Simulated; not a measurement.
# Run report: AlIn₃N₄, geometry relaxation (part 2 of 2)

The same run, continued: AlIn₃N₄ (8 atoms in the cell); DFT, r2SCAN, plane waves, PAW, no spin polarisation; cutoff 500 eV, 4×6×4 k-mesh, Fermi–Dirac smearing of 0.02 eV. The structure was built on a prototype by a generator; it need not be a known phase. The geometry comes from this level: PBE.

Geometry of the input (Å; fractional positions):
```
5.6085  0.0000  -0.0106
0.0000  3.4480  0.0000
-0.0113  0.0000  6.0188
Al 0.0003  0.0000  0.6649
In 0.0026  0.5000  0.1650
In 0.5012  0.5000  0.8249
In 0.5009  0.0000  0.3432
N  0.6610  0.0000  0.6695
N  0.6160  0.5000  0.1639
N  0.1054  0.5000  0.8049
N  0.1125  0.0000  0.3636
```

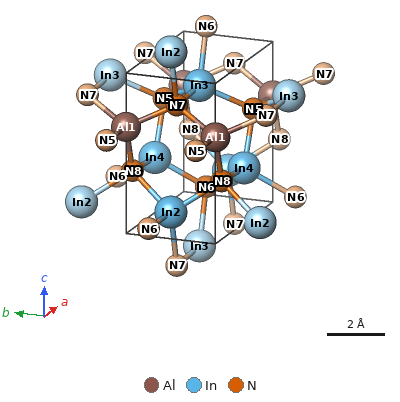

The geometry at step 3 of the log (ball-and-stick view of the cell of the calculation, seen at an oblique angle; neighbours outside the cell are drawn fainter; atoms are numbered from 1 in the order of the input).

Log, continued:
```
SCF iter   1: F=—  HF=-18918.516928 eV  |F-HF|=—  |Δ(HF+E_count)|=         —  Δρ=7.70e-5  dr2=4.59e-6  dr2_τ=4.16e-5  ethr=7.15e-9  ⟨swp⟩=2.5  Hψ=7097  notcnv=0
automatic band count: iteration 1 solves 36 bands in place of 39: the levels show a gap, and the empty bands left out lie too high to hold charge; the band table lists the bands solved (type scf.n_extra_bands for more)
preconditioner: auto → Resta (q_TF=auto, 2.468 Å⁻¹)  ε∞=4.6  [insulator: Δε(μ)=0.729 eV  Ē_g=14.528 eV  σ=0.020 eV  W_gap=1.00  n_scr=34 (ndim 8)  ℏωp=27.5 eV  f_vac=0.002  D(μ)=0.00/eV (n_scr^D=0)  ε∞_Penn≈4.6]
SCF iter   2: F=—  HF=-18918.516935 eV  |F-HF|=—  |Δ(HF+E_count)|=   6.99e-6  Δρ=3.95e-5  dr2=1.49e-6  dr2_τ=7.78e-8  ethr=7.15e-9  ⟨swp⟩=2.0  Hψ=2680  notcnv=0
SCF iter   3: F=—  HF=-18918.516935 eV  |F-HF|=—  |Δ(HF+E_count)|=   1.49e-7  Δρ=1.65e-5  dr2=3.05e-7  dr2_τ=2.96e-8  ethr=2.41e-9  ⟨swp⟩=2.0  Hψ=1896  notcnv=0
SCF iter   4: F=—  HF=-18918.516935 eV  |F-HF|=—  |Δ(HF+E_count)|=   5.68e-9  Δρ=6.75e-6  dr2=4.89e-8  dr2_τ=1.09e-8  ethr=4.92e-10  ⟨swp⟩=2.0  Hψ=1964  notcnv=0
SCF iter   5: F=-18918.516935 eV  HF=-18918.516935 eV  |F-HF|=9.93e-10  |Δ(HF+E_count)|=   3.14e-9  Δρ=1.63e-6  dr2=2.53e-9  dr2_τ=1.13e-10  ethr=5.33e-12  ⟨swp⟩=3.1  Hψ=6600  notcnv=0
SCF 5 converged in 5 iterations: F = -18918.516935 eV  dr2 = 2.53e-9
relax step   5: F+E_penalty+E_count = -18918.51693496 eV  Δ(F+E_penalty+E_count) = -7.699e-6 eV  max|allowed force component| = 2.861e-3 eV/Å  Δτ_max = 0.0009 Å  P = -0.000 GPa  Ω = 113.234 Å³  energy of the carried Pulay correction = +8.239e-4 eV  (5 SCF iters, dr2 threshold 3.30e-9 eV, accepted)
Basis set: ecut = 500 eV, 2861 PW (Γ), exchange–correlation on 180×100×180 points (64 copies of the dense FFT grid, shifted against one another)
Initial wavefunctions: pseudopotential atomic-orbital guess (no wavefunctions were taken with the density)
iter 1 solved again at ethr=4.53e-8 eV; its pass at ethr=3.10e-3 eV (dr2=2.81e-5 eV) is discarded
SCF iter   1: F=—  HF=-18918.516159 eV  |F-HF|=—  |Δ(HF+E_count)|=         —  Δρ=4.36e-5  dr2=2.13e-7  dr2_τ=7.82e-7  ethr=4.53e-8  ⟨swp⟩=3.4  Hψ=11543  notcnv=0
preconditioner: auto → Resta (q_TF=auto, 2.468 Å⁻¹)  ε∞=4.1  [insulator: Δε(μ)=0.729 eV  Ē_g=15.542 eV  σ=0.020 eV  W_gap=1.00  n_scr=34 (ndim 8)  ℏωp=27.5 eV  f_vac=0.002  D(μ)=0.00/eV (n_scr^D=0)  ε∞_Penn≈4.1]
SCF iter   2: F=—  HF=-18918.516163 eV  |F-HF|=—  |Δ(HF+E_count)|=   3.79e-6  Δρ=2.27e-5  dr2=5.94e-8  dr2_τ=6.38e-8  ethr=3.44e-10  ⟨swp⟩=2.0  Hψ=2800  notcnv=0
SCF iter   3: F=—  HF=-18918.516163 eV  |F-HF|=—  |Δ(HF+E_count)|=   1.86e-7  Δρ=2.66e-6  dr2=5.42e-9  dr2_τ=1.21e-9  ethr=9.59e-11  ⟨swp⟩=2.0  Hψ=2800  notcnv=0
SCF iter   4: F=—  HF=-18918.516163 eV  |F-HF|=—  |Δ(HF+E_count)|=  9.93e-10  Δρ=6.33e-7  dr2=1.57e-10  dr2_τ=7.85e-11  ethr=8.75e-12  ⟨swp⟩=2.0  Hψ=2333  notcnv=0
SCF iter   5: F=-18918.516163 eV  HF=-18918.516163 eV  |F-HF|=7.28e-12  |Δ(HF+E_count)|=  2.22e-10  Δρ=1.46e-7  dr2=1.75e-11  dr2_τ=9.58e-13  ethr=1.00e-12  ⟨swp⟩=4.0  Hψ=5412  notcnv=0
SCF 6 converged in 5 iterations: F = -18918.516163 eV  dr2 = 1.75e-11
relax step   6: F+E_penalty+E_count = -18918.51616304 eV  Δ(F+E_penalty+E_count) = +7.719e-4 eV  max|allowed force component| = 2.897e-3 eV/Å  Δτ_max = 0.0000 Å  P = -0.003 GPa  Ω = 113.234 Å³  stress off target by 7.15e-3 GPa  SCF on the basis re-selected at this cell (its energy is not comparable with the rows above)  (5 SCF iters)
```

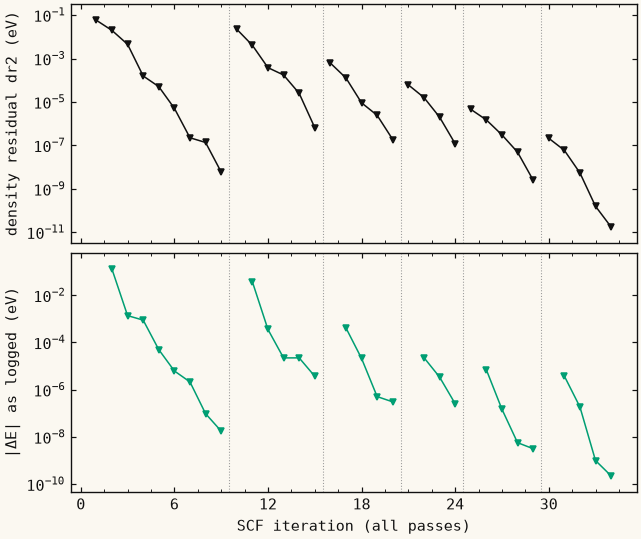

Convergence of the self-consistent field: density residual dr2 and size of the energy change against the SCF iteration. The dotted lines part the SCF passes of the relaxation: geometry steps, rejected trials and re-solves on a re-selected basis. The 6 passes take 4 to 9 iterations each, 34 in all.

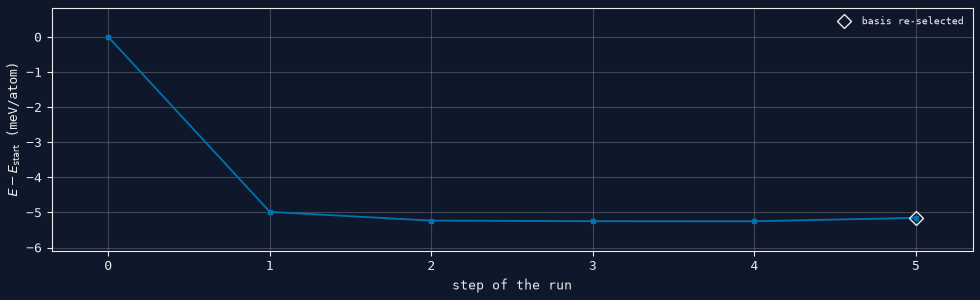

Progress of the relaxation, step by step (the first geometry is step 0 here and step 1 in the log).

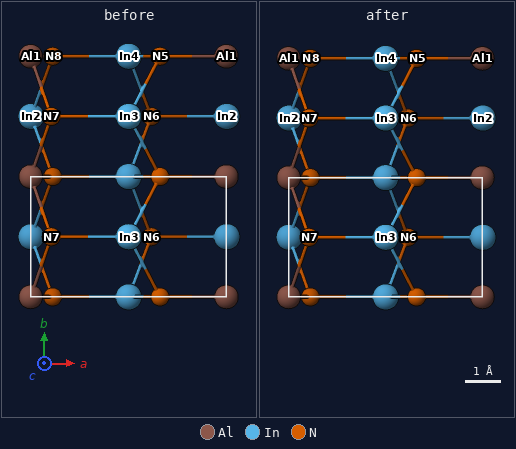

Before (left) and after (right) the relaxation, at one scale (ball-and-stick view of the cell of the calculation, repeated 1 × 2 × 1, along the c axis). No atom moves by more than 0.005 Å relative to the cell. The volume changes by −2.7 %, with a 5.608 → 5.552 Å (−1.0 %), b 3.448 → 3.417 Å (−0.9 %), c 6.019 → 5.969 Å (−0.8 %). Distances before and after: In2–N7 2.245 → 2.222 Å, In3–N7 2.223 → 2.201 Å, In3–N5 2.158 → 2.137 Å, In2–N8 2.185 → 2.165 Å. The space group stays Pm (No. 6). After 4 geometry steps the energy has fallen by 5.3 meV per atom. The largest force component goes from 0.072 to 0.0029 eV/Å. Pressure: −4.05 GPa at the start and 0.00 GPa at the end. A last SCF at the same geometry on a re-selected plane-wave basis shifts the energy by +0.1 meV per atom. (Atoms are counted from 1 in the order of the input.)

```
basis re-selected at this cell: Δ(F+E_penalty+E_count) = +7.719e-4 eV, ΔP = -0.002 GPa vs the last step (what re-selecting the basis moved, of the pressure what is left beyond the Pulay correction that the steps carried, after the strain that the cell walked since its last selection, with what the two solves' SCF thresholds leave and, on support functions, any second-order correction that the steps lacked; it is no measure of the basis error at this ecutwfc). The dense FFT grid was sized anew with the basis: this SCF ran on 45×25×45 points, the steps before it on 45×27×45, so part of this shift can come from that change (see relax.cell in the input reference). This SCF's stress stands 7.15e-3 GPa from its target on what of the cell is left free (relax.cell.stress_tol is 5.00e-2 GPa) and its largest allowed force component is 2.90e-3 eV/Å (relax.f_tol is 5.00e-3 eV/Å): within both
SCF converged after 5 iterations
Free energy (F): -18918.516163 eV
Harris-Foulkes:  -18918.516163 eV  (|F-HF|=7.28e-12)
Internal energy: -18918.516163 eV  (E = F + TS)
E sigma→0 (E₀):  -18918.516163 eV
Fermi energy:    9.417459 eV
--- Per-component energies (eV) ---
  E_band       = -25.555757
  E_kinetic    = 1281.326589
  E_local      = -4257.169855  (includes V_loc(G=0)·N_el)
  E_nonlocal   = 1299.782148
  E_hartree    = 1665.339345
  E_xc         = -876.648177
  E_vxc        = -687.128343  (∫ρ·V_xc dr)
  E_paw        = -13552.041688  (= ΣΔE_a)
  E_vpaw       = -1035.509118  (= ΣTr[D̂ρ^β])
  E_aug_tail   = 0.000091  (compensation charges beyond the density's cutoff)
  E_vtau       = 42.463968  (kinetic-family band-sum trace: ∫τ·v_τ [+ j·A + Jᵃ·Aᵃ] dr)
  E_ewald      = -4481.822887
  E_core_change = 2.718271  (= ΣΔE_core)
  E_smearing   = -0.000000  (= −TS)
  E_closure    = 0.000000  (closes the sum)
  Σ components = -18918.516163   (vs F -18918.516163, Δ=0.00e0)
--- Forces (eV/Å), atoms counted from 1 ---
  atom   1  Al     0.00060804     0.00000000    -0.00038403
  atom   2  In     0.00066666     0.00000000    -0.00025307
  atom   3  In    -0.00088502     0.00000000     0.00048947
  atom   4  In    -0.00005180     0.00000000    -0.00028107
  atom   5  N     -0.00100544     0.00000000    -0.00108033
  atom   6  N      0.00289711     0.00000000     0.00119460
  atom   7  N     -0.00130164    -0.00000000     0.00028868
  atom   8  N     -0.00092954    -0.00000000     0.00002349
  max |Σ_I F_I| component: 2.27e-6 eV/Å
--- Stress (GPa, compression-positive) ---
        0.004194       0.000000      -0.001649
        0.000000      -0.005436       0.000000
       -0.001666       0.000000      -0.006912
  P = ⅓ Tr σ = -0.0027 GPa (-0.027 kbar)
--- Relaxed structure (5 steps of the walk, 5 accepted, 1 SCFs on fresh bases) ---
  F+E_penalty+E_count = -18918.51616304 eV   max|allowed force component| = 2.897e-3 eV/Å   (the final SCF, on the basis selected at the relaxed cell)
  cell:  # Å, volume = 113.2341 Å³
    - [5.551756200248263, 0.0, -0.010987383090480113]
    - [0.0, 3.417251530677339, 0.0]
    - [-0.011639863768757964, 0.0, 5.968587153257919]
  atoms:
    - { symbol: Al, position: [0.0003269486429514567, 0.0, 0.664762285055035] }
    - { symbol: In, position: [0.0028907580581300166, 0.5, 0.16480215991640595] }
    - { symbol: In, position: [0.5014728051712796, 0.5, 0.8249328147860957] }
    - { symbol: In, position: [0.5010962193396372, 0.0, 0.34333804712360766] }
    - { symbol: N, position: [0.6607458993346134, 0.0, 0.6695952596916607] }
    - { symbol: N, position: [0.6156523298247869, 0.5, 0.1638715173980835] }
    - { symbol: N, position: [0.1055556919849003, 0.5, 0.8053273411835439] }
    - { symbol: N, position: [0.11225934764370116, 0.0, 0.3633705748455674] }
```

Trajectory as extended XYZ (Å, eV, eV/Å), 6 frames, from step=1 to step=6:
```
8
Lattice="5.6085 0.0000 -0.0106 0.0000 3.4480 0.0000 -0.0113 0.0000 6.0188" Properties=species:S:1:pos:R:3:forces:R:3 step=1 energy=-18918.47493 pressure_GPa=-4.05
Al   -0.0058    0.0000    4.0018   -0.0624   0.0000  -0.0625
In    0.0128    1.7240    0.9934   -0.0318   0.0000   0.0464
In    2.8019    1.7240    4.9598    0.0720   0.0000   0.0064
In    2.8054    0.0000    2.0602    0.0343   0.0000  -0.0072
N     3.6998    0.0000    4.0229   -0.0476   0.0000  -0.0106
N     3.4527    1.7240    0.9801   -0.0115   0.0000   0.0115
N     0.5822    1.7240    4.8434    0.0394   0.0000   0.0537
N     0.6271    0.0000    2.1874    0.0076   0.0000  -0.0376
8
Lattice="5.5451 0.0000 -0.0117 0.0000 3.4189 0.0000 -0.0124 0.0000 5.9656" Properties=species:S:1:pos:R:3:forces:R:3 step=2 energy=-18918.51480 pressure_GPa=0.22
Al   -0.0055    0.0000    3.9659   -0.0464   0.0000  -0.0228
In    0.0149    1.7094    0.9835   -0.0062   0.0000  -0.0065
In    2.7697    1.7094    4.9170    0.0199   0.0000  -0.0052
In    2.7747    0.0000    2.0395    0.0248   0.0000   0.0059
N     3.6469    0.0000    3.9872    0.1666   0.0000  -0.0080
N     3.4130    1.7094    0.9710   -0.0015   0.0000   0.0042
N     0.5790    1.7094    4.8101   -0.0899   0.0000  -0.1176
N     0.6205    0.0000    2.1590   -0.0675   0.0000   0.1502
8
Lattice="5.5542 0.0000 -0.0102 0.0000 3.4173 0.0000 -0.0108 0.0000 5.9687" Properties=species:S:1:pos:R:3:forces:R:3 step=3 energy=-18918.51678 pressure_GPa=-0.07
Al   -0.0051    0.0000    3.9684   -0.0158   0.0000  -0.0216
In    0.0138    1.7086    0.9833    0.0043   0.0000   0.0070
In    2.7760    1.7086    4.9187    0.0019   0.0000   0.0128
In    2.7794    0.0000    2.0441   -0.0022   0.0000  -0.0084
N     3.6608    0.0000    3.9897    0.0457   0.0000   0.0004
N     3.4187    1.7086    0.9720   -0.0056   0.0000  -0.0046
N     0.5785    1.7086    4.8071   -0.0170   0.0000  -0.0231
N     0.6202    0.0000    2.1659   -0.0112   0.0000   0.0374
8
Lattice="5.5516 0.0000 -0.0111 0.0000 3.4172 0.0000 -0.0117 0.0000 5.9691" Properties=species:S:1:pos:R:3:forces:R:3 step=4 energy=-18918.51693 pressure_GPa=-0.01
Al   -0.0060    0.0000    3.9681   -0.0073   0.0000  -0.0016
In    0.0146    1.7086    0.9838   -0.0010   0.0000  -0.0022
In    2.7740    1.7086    4.9189    0.0022   0.0000  -0.0030
In    2.7779    0.0000    2.0435    0.0036   0.0000   0.0040
N     3.6599    0.0000    3.9894    0.0015   0.0000   0.0002
N     3.4168    1.7086    0.9714   -0.0063   0.0000  -0.0014
N     0.5759    1.7086    4.8058    0.0062   0.0000   0.0039
N     0.6189    0.0000    2.1679    0.0011   0.0000   0.0000
8
Lattice="5.5518 0.0000 -0.0110 0.0000 3.4173 0.0000 -0.0116 0.0000 5.9686" Properties=species:S:1:pos:R:3:forces:R:3 step=5 energy=-18918.51693 pressure_GPa=-0.00
Al   -0.0059    0.0000    3.9677    0.0005   0.0000  -0.0004
In    0.0141    1.7086    0.9836    0.0007   0.0000  -0.0003
In    2.7745    1.7086    4.9182   -0.0009   0.0000   0.0005
In    2.7780    0.0000    2.0437    0.0000   0.0000  -0.0002
N     3.6605    0.0000    3.9893   -0.0010   0.0000  -0.0011
N     3.4160    1.7086    0.9713    0.0029   0.0000   0.0012
N     0.5766    1.7086    4.8055   -0.0013   0.0000   0.0003
N     0.6190    0.0000    2.1676   -0.0010   0.0000   0.0001
8
Lattice="5.5518 0.0000 -0.0110 0.0000 3.4173 0.0000 -0.0116 0.0000 5.9686" Properties=species:S:1:pos:R:3:forces:R:3 step=6 energy=-18918.51616 pressure_GPa=-0.00
Al   -0.0059    0.0000    3.9677    0.0006   0.0000  -0.0004
In    0.0141    1.7086    0.9836    0.0007   0.0000  -0.0003
In    2.7745    1.7086    4.9182   -0.0009   0.0000   0.0005
In    2.7780    0.0000    2.0437   -0.0001   0.0000  -0.0003
N     3.6605    0.0000    3.9893   -0.0010   0.0000  -0.0011
N     3.4160    1.7086    0.9713    0.0029   0.0000   0.0012
N     0.5766    1.7086    4.8055   -0.0013   0.0000   0.0003
N     0.6190    0.0000    2.1676   -0.0009   0.0000   0.0000
```

The r2SCAN relaxation behind this (8 atoms in its input) took 25 s of wall time on 4 threads of Intel Xeon 6975P-C (Granite Rapids), with a peak memory of 0.73 GiB. The command was `dft run input.yaml --threads 4 --pin off --max-ram 6451MiB --backend cpu --events-out ev --progress --plain --runs-dir out`. The host was shared, and the program was a development build.
